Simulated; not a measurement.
**Two runs on Ni**

System: Ni (P6₃/mmc, 2 atoms in the cell).
Method of run 1: DFT, PBE, plane waves, PAW, no spin polarisation.

The structure was built on a prototype by a generator; it need not be a known phase. Text and figures count atoms from 1; the logs count them from 0 in places.

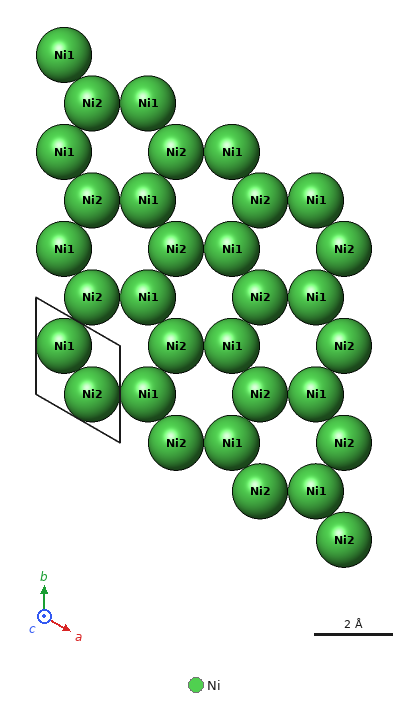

**Figure 1.** The input geometry (spheres-only view of the cell of the calculation, repeated 4 × 4 × 1, along the c axis; atoms are numbered from 1 in the order of the input).

## Input file, run 1
```yaml
crystal:
  lattice:
    - [2.495228857, 0.0, 0.0]
    - [-1.2476144285, 2.1609315784, 0.0]
    - [0.0, 0.0, 4.0422707483]
  atoms:
    - { symbol: Ni, position: [0.3333333333, 0.6666666667, 0.25] }
    - { symbol: Ni, position: [0.6666666667, 0.3333333333, 0.75] }
kpoints:
  mp_grid: { grid: [17, 17, 10] }
scf:
  occupations: { method: fermi_dirac, width: 0.005 }
hamiltonian:
  xc: pbe
  pseudopotentials: { kind: paw }
output:
  forces: true
  stress: true
  write_density: true
  write_potential: true
  elf: true
  volumetric_format: npy
relax:
  f_tol: 0.005
  max_steps: 40
  cell: {}
```

Launched with:
```bash
dft run input.yaml --threads 1 --pin off --max-ram 2048MiB --backend cpu --events-out ev --progress --plain --runs-dir out
```

Hardware: 1 thread of Intel Xeon (Sapphire Rapids), 64 GiB of memory available, shared host.

## Output, shortened to warnings, some set-up lines, iterations and results (run 1)
```
Basis set: ecut = 420 eV, 403 PW (Γ), exchange–correlation on 36×36×60 points (8 copies of the dense FFT grid, shifted against one another)
Symmetry: 24 space group operations
k-points: 198 of 2890
Initial density: superposition of atomic densities (neutral atoms: chi_scale 0, normalization atom), corrected by the library's trained network
[...]
SCF iter   1: F=—  HF=-11679.258254 eV  |F-HF|=—  |Δ(HF+E_count)|=         —  Δρ=9.10e-3  dr2=3.22e-3  ethr=1.77e-3  ⟨swp⟩=4.6  Hψ=16828  notcnv=0
SCF iter   2: F=—  HF=-11679.257972 eV  |F-HF|=—  |Δ(HF+E_count)|=   2.81e-4  Δρ=2.63e-3  dr2=2.91e-4  ethr=8.94e-6  ⟨swp⟩=2.1  Hψ=10228  notcnv=0
SCF iter   3: F=—  HF=-11679.258018 eV  |F-HF|=—  |Δ(HF+E_count)|=   4.52e-5  Δρ=1.04e-3  dr2=4.53e-5  ethr=8.08e-7  ⟨swp⟩=2.0  Hψ=5701  notcnv=0
SCF iter   4: F=—  HF=-11679.258069 eV  |F-HF|=—  |Δ(HF+E_count)|=   5.15e-5  Δρ=2.56e-4  dr2=4.41e-6  ethr=1.26e-7  ⟨swp⟩=2.0  Hψ=7135  notcnv=0
SCF iter   5: F=-11679.258072 eV  HF=-11679.258072 eV  |F-HF|=5.61e-8  |Δ(HF+E_count)|=   3.21e-6  Δρ=5.02e-5  dr2=9.87e-8  ethr=1.23e-8  ⟨swp⟩=2.1  Hψ=6454  notcnv=0
[... 38 lines ...]
SCF iter   4: F=—  HF=-11679.263032 eV  |F-HF|=—  |Δ(HF+E_count)|=   9.08e-9  Δρ=3.31e-6  dr2=3.24e-10  ethr=2.42e-11  ⟨swp⟩=2.7  Hψ=7190  notcnv=0
SCF iter   5: F=-11679.263032 eV  HF=-11679.263032 eV  |F-HF|=5.77e-10  |Δ(HF+E_count)|=   2.16e-9  Δρ=1.16e-6  dr2=1.38e-11  ethr=1.00e-12  ⟨swp⟩=1.4  Hψ=4480  notcnv=0
SCF iter   6: F=-11679.263032 eV  HF=-11679.263032 eV  |F-HF|=2.18e-11  |Δ(HF+E_count)|=  5.57e-10  Δρ=2.24e-7  dr2=3.89e-13  ethr=1.00e-12  ⟨swp⟩=4.7  Hψ=19222  notcnv=0
SCF 6 converged in 6 iterations: F = -11679.263032 eV  dr2 = 3.89e-13
relax step   6: F+E_penalty+E_count = -11679.26303211 eV  Δ(F+E_penalty+E_count) = +5.192e-5 eV  max|allowed force component| = 9.021e-17 eV/Å  Δτ_max = 0.0000 Å  P = +0.003 …
basis re-selected at this cell: Δ(F+E_penalty+E_count) = +5.192e-5 eV, ΔP = +0.006 GPa vs the last step (what re-selecting the basis moved, of the pressure what is left beyond the Pulay correction that the steps carried, after the strain that the cell walked since its last selection, with what the …
SCF converged after 6 iterations
Free energy (F): -11679.263032 eV
Harris-Foulkes:  -11679.263032 eV  (|F-HF|=2.18e-11)
Internal energy: -11679.262078 eV  (E = F + TS)
E sigma→0 (E₀):  -11679.262555 eV
Entropy (-TS):   -0.000955 eV (-0.477 meV/atom)
Fermi energy:    18.049617 eV
--- Per-component energies (eV) ---
  E_band       = -564.984869
  E_kinetic    = 564.874307
  E_local      = -6869.398284  (includes V_loc(G=0)·N_el)
  E_nonlocal   = 1271.935177
  E_hartree    = 2868.893964
  E_xc         = -169.595645
  E_vxc        = -218.696359  (∫ρ·V_xc dr)
  E_paw        = -3259.945370  (= ΣΔE_a)
  E_vpaw       = -1051.488746  (= ΣTr[D̂ρ^β])
  E_aug_tail   = 0.001119  (compensation charges beyond the density's cutoff)
  E_ewald      = -6086.027345
  E_smearing   = -0.000955  (= −TS)
  E_closure    = -0.000000  (closes the sum)
  Σ components = -11679.263032   (vs F -11679.263032, Δ=0.00e0)
--- Forces (eV/Å), atoms counted from 1 ---
  atom   1  Ni    -0.00000000     0.00000000     0.00000000
  atom   2  Ni    -0.00000000    -0.00000000    -0.00000000
  max |Σ_I F_I| component: 2.31e-17 eV/Å
--- Stress (GPa, compression-positive) ---
        0.012507       0.000000       0.000000
       -0.000000       0.012507      -0.000000
        0.000000      -0.000000      -0.014601
  P = ⅓ Tr σ = 0.0035 GPa (0.035 kbar)
--- Relaxed structure (5 steps of the walk, 5 accepted, 1 SCFs on fresh bases) ---
  F+E_penalty+E_count = -11679.26303211 eV   max|allowed force component| = 9.021e-17 eV/Å   (the final SCF, on the basis selected at the relaxed cell)
  cell:  # Å, volume = 21.7046 Å³
    - [2.4726523327165846, -7.342095026332934e-33, 5.849303921393872e-33]
    - [-1.2363261663582923, 2.1413797348594144, 2.0104515524757673e-19]
    - [9.47587235260379e-33, 3.760780573825762e-19, 4.099169177611165]
  atoms:
    - { symbol: Ni, position: [0.33333333333333326, 0.6666666666666665, 0.25] }
    - { symbol: Ni, position: [0.6666666666666666, 0.33333333333333326, 0.7500000000000001] }
```

For run 2 the input was changed thus:
```diff
-  occupations: { method: fermi_dirac, width: 0.005 }
+  occupations: { method: fermi_dirac, width: 0.05 }
-  write_density: true
-  write_potential: true
-  elf: true
-  volumetric_format: npy
```

What does this change do to the results?

The energy of run 2 (smearing taken to zero) is 2.7 meV per atom lower, which measures how much it depends on this numerical setting. The free energy holds the term −TS of the smearing, so it falls as the width grows. The number of SCF iterations is the same.

## Output, shortened to warnings, some set-up lines, iterations and results (run 2)
```
Basis set: ecut = 420 eV, 403 PW (Γ), exchange–correlation on 36×36×60 points (8 copies of the dense FFT grid, shifted against one another)
Symmetry: 24 space group operations
k-points: 198 of 2890
Initial density: superposition of atomic densities (neutral atoms: chi_scale 0, normalization atom), corrected by the library's trained network
[...]
SCF iter   1: F=—  HF=-11679.296697 eV  |F-HF|=—  |Δ(HF+E_count)|=         —  Δρ=5.80e-3  dr2=1.36e-3  ethr=1.77e-3  ⟨swp⟩=5.2  Hψ=16334  notcnv=0
SCF iter   2: F=—  HF=-11679.296837 eV  |F-HF|=—  |Δ(HF+E_count)|=   1.40e-4  Δρ=1.48e-3  dr2=1.33e-4  ethr=3.78e-6  ⟨swp⟩=2.1  Hψ=9222  notcnv=0
SCF iter   3: F=—  HF=-11679.296969 eV  |F-HF|=—  |Δ(HF+E_count)|=   1.32e-4  Δρ=6.67e-4  dr2=2.04e-5  ethr=3.70e-7  ⟨swp⟩=2.3  Hψ=6339  notcnv=0
SCF iter   4: F=—  HF=-11679.297006 eV  |F-HF|=—  |Δ(HF+E_count)|=   3.68e-5  Δρ=1.32e-4  dr2=1.28e-6  ethr=5.66e-8  ⟨swp⟩=2.2  Hψ=5954  notcnv=0
SCF iter   5: F=-11679.297007 eV  HF=-11679.297007 eV  |F-HF|=1.77e-9  |Δ(HF+E_count)|=   9.58e-7  Δρ=1.99e-5  dr2=1.80e-8  ethr=3.55e-9  ⟨swp⟩=2.0  Hψ=6531  notcnv=0
[... 38 lines ...]
SCF iter   4: F=—  HF=-11679.300420 eV  |F-HF|=—  |Δ(HF+E_count)|=   2.59e-9  Δρ=1.57e-6  dr2=1.00e-10  ethr=1.17e-11  ⟨swp⟩=2.5  Hψ=6902  notcnv=0
SCF iter   5: F=-11679.300420 eV  HF=-11679.300420 eV  |F-HF|=3.27e-11  |Δ(HF+E_count)|=  5.49e-10  Δρ=5.51e-7  dr2=8.73e-12  ethr=1.00e-12  ⟨swp⟩=1.1  Hψ=4372  notcnv=0
SCF iter   6: F=-11679.300420 eV  HF=-11679.300420 eV  |F-HF|=1.82e-12  |Δ(HF+E_count)|=  4.37e-11  Δρ=4.86e-8  dr2=1.53e-13  ethr=1.00e-12  ⟨swp⟩=4.5  Hψ=18654  notcnv=0
SCF 6 converged in 6 iterations: F = -11679.300420 eV  dr2 = 1.53e-13
relax step   6: F+E_penalty+E_count = -11679.30041985 eV  Δ(F+E_penalty+E_count) = +3.142e-5 eV  max|allowed force component| = 7.864e-17 eV/Å  Δτ_max = 0.0000 Å  P = +0.006 …
basis re-selected at this cell: Δ(F+E_penalty+E_count) = +3.142e-5 eV, ΔP = +0.004 GPa vs the last step (what re-selecting the basis moved, of the pressure what is left beyond the Pulay correction that the steps carried, after the strain that the cell walked since its last selection, with what the …
SCF converged after 6 iterations
Free energy (F): -11679.300420 eV
Harris-Foulkes:  -11679.300420 eV  (|F-HF|=1.82e-12)
Internal energy: -11679.235468 eV  (E = F + TS)
E sigma→0 (E₀):  -11679.267944 eV
Entropy (-TS):   -0.064952 eV (-32.476 meV/atom)
Fermi energy:    18.026173 eV
--- Per-component energies (eV) ---
  E_band       = -565.992554
  E_kinetic    = 564.799463
  E_local      = -6874.259915  (includes V_loc(G=0)·N_el)
  E_nonlocal   = 1272.029227
  E_hartree    = 2870.822919
  E_xc         = -169.558436
  E_vxc        = -218.646047  (∫ρ·V_xc dr)
  E_paw        = -3259.987390  (= ΣΔE_a)
  E_vpaw       = -1051.562289  (= ΣTr[D̂ρ^β])
  E_aug_tail   = 0.001134  (compensation charges beyond the density's cutoff)
  E_ewald      = -6083.082470
  E_smearing   = -0.064952  (= −TS)
  E_closure    = -0.000000  (closes the sum)
  Σ components = -11679.300420   (vs F -11679.300420, Δ=0.00e0)
--- Forces (eV/Å), atoms counted from 1 ---
  atom   1  Ni     0.00000000     0.00000000     0.00000000
  atom   2  Ni     0.00000000    -0.00000000    -0.00000000
  max |Σ_I F_I| component: 4.63e-17 eV/Å
--- Stress (GPa, compression-positive) ---
        0.012192       0.000000      -0.000000
        0.000000       0.012192      -0.000000
       -0.000000      -0.000000      -0.005159
  P = ⅓ Tr σ = 0.0064 GPa (0.064 kbar)
--- Relaxed structure (5 steps of the walk, 5 accepted, 1 SCFs on fresh bases) ---
  F+E_penalty+E_count = -11679.30041985 eV   max|allowed force component| = 7.864e-17 eV/Å   (the final SCF, on the basis selected at the relaxed cell)
  cell:  # Å, volume = 21.7371 Å³
    - [2.477334425549904, 4.11816801818723e-33, 3.4694400710228354e-33]
    - [-1.238667212774952, 2.1454345461959465, 1.8330637707669637e-19]
    - [5.620492915024796e-33, 3.4289563512211404e-19, 4.089790903086899]
  atoms:
    - { symbol: Ni, position: [0.3333333333333333, 0.6666666666666666, 0.25] }
    - { symbol: Ni, position: [0.6666666666666666, 0.3333333333333333, 0.7500000000000001] }
```

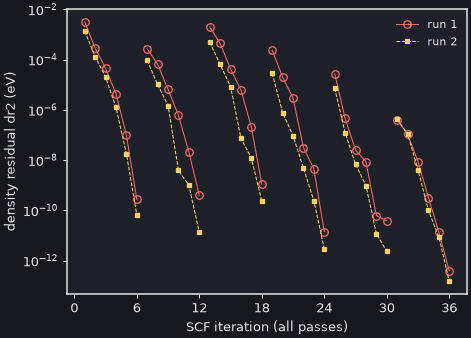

**Figure 2.** Convergence of the two runs: density residual dr2 against the SCF iteration. A break in a curve parts two SCF passes. Run 1 takes 36 iterations in all, and run 2 takes 36.

## The two runs side by side

| quantity | run 1 | run 2 |
| --- | --- | --- |
| outcome | converged | converged |
| free energy per atom (eV) | −5839.6315 | −5839.6502 |
| energy per atom, smearing taken to zero (eV) | −5839.6313 | −5839.6340 |
| pressure (GPa) | 0.00 | 0.01 |
| volume per atom (Å³) | 10.85 | 10.87 |
| largest force (eV/Å) | 0.000 | 0.000 |
| SCF iterations | 36 | 36 |
| irreducible k-points | 198 | 198 |
| wall time (shared host) | 19 s | 18 s |

For both runs: The run has no spin polarisation, so a magnetic state may lie lower.
